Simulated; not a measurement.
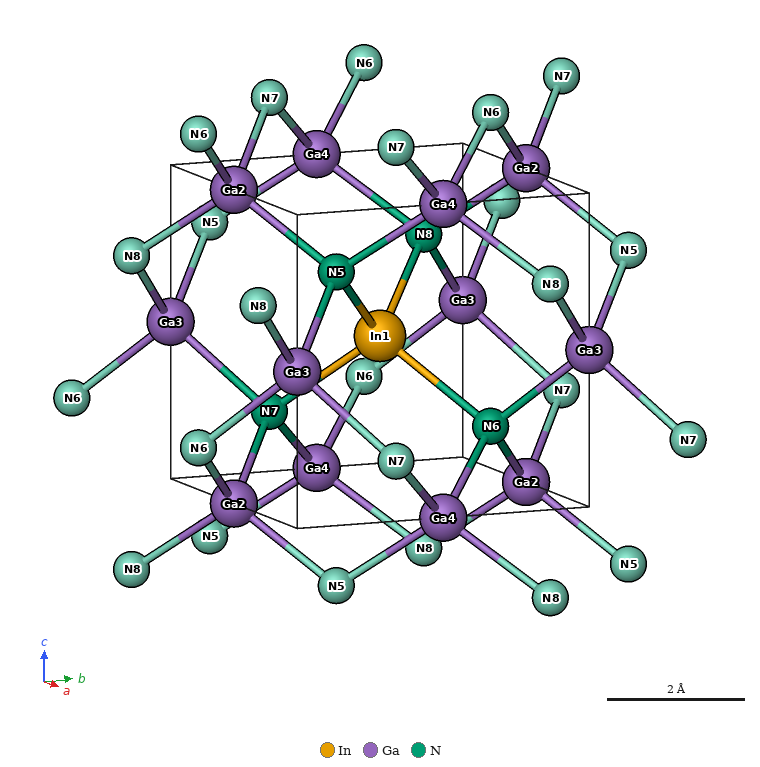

Fig. 1: The input geometry of the first run (ball-and-stick view of the cell of the calculation, seen slightly off an axis; neighbours outside the cell are drawn fainter; atoms are numbered from 1 in the order of the input). An atom can appear more than once, as a periodic image. Near neighbours in the periodic cell (some may lie outside the picture): In has 4 N at 2.14 Å; Ga has 4 N at 1.99 Å; N has 3 Ga at 1.99 Å and 1 In at 2.14 Å.

# Two runs on InGa3N4

System: InGa3N4 (P-43m, 8 atoms in the cell).
Method of the first run: DFT PBE, scalar-relativistic, plane waves, PAW, no spin polarisation.

The structure was made by a generator, so it may or may not be a known phase. Text and figures count atoms from 1; the logs count them from 0 in places.

### Input, the first run
```yaml
crystal:
  lattice:
    - [4.6733612, 0.0, 0.0]
    - [0.0, 4.6733612, 0.0]
    - [0.0, 0.0, 4.6733612]
  atoms:
    - { symbol: In, position: [0.5, 0.5, 0.5] }
    - { symbol: Ga, position: [0.5, 0.0, 0.0] }
    - { symbol: Ga, position: [0.0, 0.0, 0.5] }
    - { symbol: Ga, position: [0.0, 0.5, 0.0] }
    - { symbol: "N", position: [0.764151, 0.235849, 0.764151] }
    - { symbol: "N", position: [0.764151, 0.764151, 0.235849] }
    - { symbol: "N", position: [0.235849, 0.235849, 0.235849] }
    - { symbol: "N", position: [0.235849, 0.764151, 0.764151] }
basis:
  ecutwfc: 420
kpoints:
  mp_grid: { grid: [6, 6, 6] }
  band_path:
    path:
      - [[0.0, 0.0, 0.0], [0.0, 0.5, 0.0], [0.5, 0.5, 0.0], [0.0, 0.0, 0.0], [0.5, 0.5, 0.5], [0.0, 0.5, 0.0]]
      - [[0.5, 0.5, 0.5], [0.5, 0.5, 0.0]]
    npoints: 14
hamiltonian:
  xc: pbe
scf:
  occupations: { method: gaussian, width: 0.02 }
  n_extra_bands: 20
output:
  forces: true
  stress: true
  eigenvalues: true
  populations: true
  dos: { projected: true, de: 0.02, nscf_kmesh: { grid: [9, 9, 9] } }
  bader: true
  write_density: true
  write_potential: true
  elf: true
  volumetric_format: npy
```

Launched with:
```bash
dft run input.yaml --threads 4 --pin off --max-ram 8192MiB --backend cpu --events-out ev --progress --plain --runs-dir out
```

Hardware: 4 threads of Arm Neoverse V1, 24 GiB of memory available, shared host.

### Output, shortened to warnings, some set-up lines, iterations and results (the first run)
```
Basis set: ecut = 420 eV, 1935 PW (Γ), exchange–correlation on 64×64×64 points (8 copies of the dense FFT grid, shifted against one another)
Symmetry: 24 space group operations
k-points: 20 of 216 (time reversal used)
Initial density: superposition of atomic densities (neutral atoms: chi_scale 0, normalization atom), corrected by the library's trained network
[...]
SCF iter   1: F=—  HF=-18484.990230 eV  |F-HF|=—  |Δ(HF+E_count)|=         —  Δρ=1.58e-3  dr2=2.20e-3  ethr=1.77e-3  ⟨swp⟩=6.0  Hψ=4490  notcnv=0  defer=29
SCF iter   2: F=—  HF=-18484.990868 eV  |F-HF|=—  |Δ(HF+E_count)|=   6.38e-4  Δρ=8.15e-4  dr2=5.80e-4  ethr=3.06e-6  ⟨swp⟩=2.0  Hψ=2002  notcnv=0  defer=146
SCF iter   3: F=—  HF=-18484.991018 eV  |F-HF|=—  |Δ(HF+E_count)|=   1.50e-4  Δρ=2.21e-4  dr2=2.87e-5  ethr=8.06e-7  ⟨swp⟩=2.0  Hψ=1469  notcnv=0  defer=146
SCF iter   4: F=—  HF=-18484.991028 eV  |F-HF|=—  |Δ(HF+E_count)|=   1.01e-5  Δρ=8.33e-5  dr2=5.12e-6  ethr=3.99e-8  ⟨swp⟩=2.0  Hψ=1519  notcnv=0  defer=146
SCF iter   5: F=—  HF=-18484.991030 eV  |F-HF|=—  |Δ(HF+E_count)|=   2.38e-6  Δρ=2.22e-5  dr2=5.05e-7  ethr=7.11e-9  ⟨swp⟩=2.8  Hψ=1603  notcnv=0  defer=146
SCF iter   6: F=-18484.991031 eV  HF=-18484.991031 eV  |F-HF|=3.94e-8  |Δ(HF+E_count)|=   3.82e-7  Δρ=6.93e-6  dr2=4.33e-8  ethr=1.39e-10  ⟨swp⟩=13.8  Hψ=7595  notcnv=0
SCF 1 converged in 6 iterations: F = -18484.991031 eV  dr2 = 4.33e-8
NSCF: frozen V_eff on 86 k-points
NSCF: frozen V_eff on 35 k-points
SCF converged after 6 iterations
Free energy (F): -18484.991031 eV
Harris-Foulkes:  -18484.991031 eV  (|F-HF|=3.94e-8)
Internal energy: -18484.991031 eV  (E = F + TS)
E sigma→0 (E₀):  -18484.991031 eV
Fermi energy:    9.656688 eV
--- Per-component energies (eV) ---
  E_band       = -43.221129
  E_kinetic    = 1109.926229
  E_local      = -7244.093189  (includes V_loc(G=0)·N_el)
  E_nonlocal   = 1837.902018
  E_hartree    = 3233.882623
  E_xc         = -658.930584
  E_vxc        = -574.548562  (∫ρ·V_xc dr)
  E_paw        = -10646.500598  (= ΣΔE_a)
  E_vpaw       = -1640.175561  (= ΣTr[D̂ρ^β])
  E_aug_tail   = 0.000194  (compensation charges beyond the density's cutoff)
  E_ewald      = -6117.177724
  E_smearing   = -0.000000  (= −TS)
  E_closure    = -0.000000  (closes the sum)
  Σ components = -18484.991031   (vs F -18484.991031, Δ=0.00e0)
--- Forces (eV/Å), atoms counted from 1 ---
  atom   1  In     0.00000000    -0.00000000     0.00000000
  atom   2  Ga     0.00000000    -0.00000000     0.00000000
  atom   3  Ga     0.00000000    -0.00000000     0.00000000
  atom   4  Ga     0.00000000     0.00000000     0.00000000
  atom   5  N      0.00033304    -0.00033304     0.00033304
  atom   6  N      0.00033304     0.00033304    -0.00033304
  atom   7  N     -0.00033304    -0.00033304    -0.00033304
  atom   8  N     -0.00033304     0.00033304     0.00033304
  max |Σ_I F_I| component: 1.39e-16 eV/Å
--- Stress (GPa, compression-positive) ---
        0.009317       0.000000      -0.000000
        0.000000       0.009317      -0.000000
       -0.000000      -0.000000       0.009317
  P = ⅓ Tr σ = 0.0093 GPa (0.093 kbar)
--- Löwdin populations: 8 sites ---
  site symbol       q [e]
     0     In     12.0698
     1     Ga     12.2748
     2     Ga     12.2748
     3     Ga     12.2748
     4      N      5.7406
     5      N      5.7406
     6      N      5.7406
     7      N      5.7406
  spilling = 0.001991 (of n_electrons = 72.000000)
--- Bader charges: 8 sites ---
  site symbol  charge [e]  shift [e]
     0     In      1.4384     0.0023
     1     Ga      1.5291     0.0103
     2     Ga      1.5291     0.0103
     3     Ga      1.5291     0.0103
     4      N     -1.5064     0.0083
     5      N     -1.5064     0.0083
     6      N     -1.5064     0.0083
     7      N     -1.5064     0.0083
  estimated error of the sums over rays = 4.7e-4 e
```

The input of the second run differs as follows (lines with − go, lines with + come):
```diff
-  xc: pbe
+  xc: lda
```

How does the second run compare with the first run?

The total energies belong to different methods, so their difference says nothing on which is more stable or more accurate. The pressure goes from 0.01 to −10.15 GPa. The largest force goes from 0.001 to 0.027 eV/Å. The functional changes from PBE to LDA. Along LDA, PBEsol, PBE and RPBE the binding weakens and the preferred volume grows, so the same cell is under more pressure with the later ones. The SCF takes 7 iterations against 6.

### Output, shortened to warnings, some set-up lines, iterations and results (the second run)
```
Basis set: ecut = 420 eV, 1935 PW (Γ)
Symmetry: 24 space group operations
k-points: 20 of 216 (time reversal used)
Initial density: superposition of atomic densities (neutral atoms: chi_scale 0, normalization atom), corrected by the library's trained network
[...]
SCF iter   1: F=—  HF=-18076.794312 eV  |F-HF|=—  |Δ(HF+E_count)|=         —  Δρ=1.46e-2  dr2=2.18e-1  ethr=1.77e-3  ⟨swp⟩=6.0  Hψ=4477  notcnv=0  defer=29
SCF iter   2: F=—  HF=-18076.747803 eV  |F-HF|=—  |Δ(HF+E_count)|=   4.65e-2  Δρ=6.78e-3  dr2=5.52e-2  ethr=3.03e-4  ⟨swp⟩=2.0  Hψ=1408  notcnv=0  defer=278
SCF iter   3: F=—  HF=-18076.733794 eV  |F-HF|=—  |Δ(HF+E_count)|=   1.40e-2  Δρ=1.29e-3  dr2=9.63e-4  ethr=7.67e-5  ⟨swp⟩=2.0  Hψ=1182  notcnv=0  defer=288
SCF iter   4: F=—  HF=-18076.732732 eV  |F-HF|=—  |Δ(HF+E_count)|=   1.06e-3  Δρ=6.06e-4  dr2=2.06e-4  ethr=1.34e-6  ⟨swp⟩=2.0  Hψ=1626  notcnv=0  defer=288
SCF iter   5: F=—  HF=-18076.732660 eV  |F-HF|=—  |Δ(HF+E_count)|=   7.22e-5  Δρ=1.14e-4  dr2=1.22e-5  ethr=2.86e-7  ⟨swp⟩=2.7  Hψ=1651  notcnv=0  defer=288
SCF iter   6: F=—  HF=-18076.732655 eV  |F-HF|=—  |Δ(HF+E_count)|=   4.74e-6  Δρ=2.63e-5  dr2=6.29e-7  ethr=1.70e-8  ⟨swp⟩=2.7  Hψ=1416  notcnv=0  defer=288
SCF iter   7: F=-18076.732655 eV  HF=-18076.732655 eV  |F-HF|=5.93e-10  |Δ(HF+E_count)|=   1.37e-7  Δρ=3.88e-6  dr2=1.35e-8  ethr=1.39e-10  ⟨swp⟩=13.6  Hψ=7596  notcnv=0
SCF 1 converged in 7 iterations: F = -18076.732655 eV  dr2 = 1.35e-8
NSCF: frozen V_eff on 86 k-points
NSCF: frozen V_eff on 35 k-points
SCF converged after 7 iterations
Free energy (F): -18076.732655 eV
Harris-Foulkes:  -18076.732655 eV  (|F-HF|=5.93e-10)
Internal energy: -18076.732655 eV  (E = F + TS)
E sigma→0 (E₀):  -18076.732655 eV
Fermi energy:    9.285175 eV
--- Per-component energies (eV) ---
  E_band       = -71.372002
  E_kinetic    = 1107.648228
  E_local      = -7256.322542  (includes V_loc(G=0)·N_el)
  E_nonlocal   = 1851.261080
  E_hartree    = 3226.299876
  E_xc         = -652.549040
  E_vxc        = -574.778357  (∫ρ·V_xc dr)
  E_paw        = -10241.682817  (= ΣΔE_a)
  E_vpaw       = -1651.783637  (= ΣTr[D̂ρ^β])
  E_aug_tail   = 0.000132  (compensation charges beyond the density's cutoff)
  E_ewald      = -6117.177724
  E_core_change = 5.790152  (= ΣΔE_core)
  E_smearing   = -0.000000  (= −TS)
  E_closure    = -0.000000  (closes the sum)
  Σ components = -18076.732655   (vs F -18076.732655, Δ=0.00e0)
--- Forces (eV/Å), atoms counted from 1 ---
  atom   1  In     0.00000000    -0.00000000    -0.00000000
  atom   2  Ga     0.00000000    -0.00000000    -0.00000000
  atom   3  Ga     0.00000000    -0.00000000     0.00000000
  atom   4  Ga     0.00000000    -0.00000000     0.00000000
  atom   5  N     -0.01584084     0.01584084    -0.01584084
  atom   6  N     -0.01584084    -0.01584084     0.01584084
  atom   7  N      0.01584084     0.01584084     0.01584084
  atom   8  N      0.01584084    -0.01584084    -0.01584084
  max |Σ_I F_I| component: 4.51e-17 eV/Å
--- Stress (GPa, compression-positive) ---
      -10.154468      -0.000000       0.000000
       -0.000000     -10.154468      -0.000000
        0.000000       0.000000     -10.154468
  P = ⅓ Tr σ = -10.1545 GPa (-101.545 kbar)
--- Löwdin populations: 8 sites ---
  site symbol       q [e]
     0     In     12.1143
     1     Ga     12.3161
     2     Ga     12.3161
     3     Ga     12.3161
     4      N      5.6988
     5      N      5.6988
     6      N      5.6988
     7      N      5.6988
  spilling = 0.001971 (of n_electrons = 72.000000)
--- Bader charges: 8 sites ---
  site symbol  charge [e]  shift [e]
     0     In      1.3727     0.0020
     1     Ga      1.4733     0.0100
     2     Ga      1.4733     0.0100
     3     Ga      1.4733     0.0100
     4      N     -1.4482     0.0080
     5      N     -1.4482     0.0080
     6      N     -1.4482     0.0080
     7      N     -1.4482     0.0080
  estimated error of the sums over rays = 4.7e-4 e
```

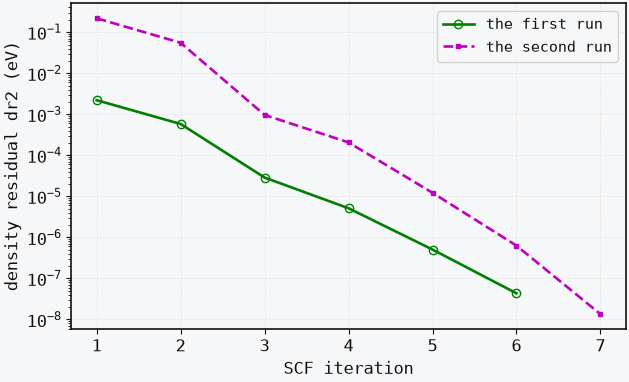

Fig. 2: Convergence of the two runs: density residual dr2 against the SCF iteration. The first run takes 6 iterations in all, and the second run takes 7.

### The two runs side by side

```csv
quantity,the first run,the second run
outcome,converged,converged
free energy per atom (eV),−2310.6239,−2259.5916
gap on the mesh (eV),0.84,0.84
pressure (GPa),0.01,−10.15
largest force (eV/Å),0.001,0.027
SCF iterations,6,7
irreducible k-points,20,20
plane waves at Γ,1935,1935
wall time (shared host),36 s,35 s
```

For the second run: The cell is under a tension of 10.2 GPa at this level, so it is not at its volume of zero pressure.
